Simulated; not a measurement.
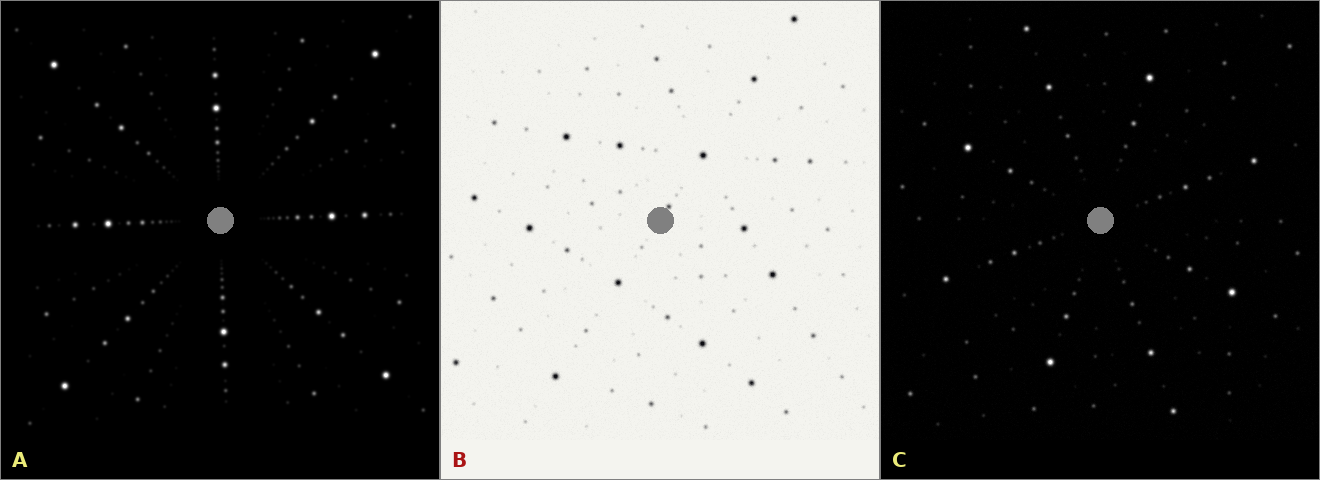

Simulated back-reflection Laue patterns (white X-rays, 0.45 to 2.2 Å, flat plate covering ±45° about the beam, kinematic intensities, seen from the source). Crystal: CoSi, space group P4/mmm (No. 123), a = 2.617 Å, c = 3.136 Å. Structure: the end point of a relaxation with the program, DFT PBE, scalar-relativistic, plane waves, PAW; the starting structure was generated, so it need not be a known form of this composition.

> The directions [001], [110], [111] point towards the source, in some order. Which is which?

A: [001], symmetry 4mm (a fourfold axis with mirror lines). B: [111], symmetry m (one mirror line). C: [110], symmetry 2mm (a twofold axis with two mirror lines). The Laue class is 4/mmm.

The PBE cell relaxation behind this (2 atoms in its input) took 17 s of wall time on one thread of Arm Neoverse V1, with a peak memory of 0.4 GiB. The host was shared, so the time is rough. The program was a development build.
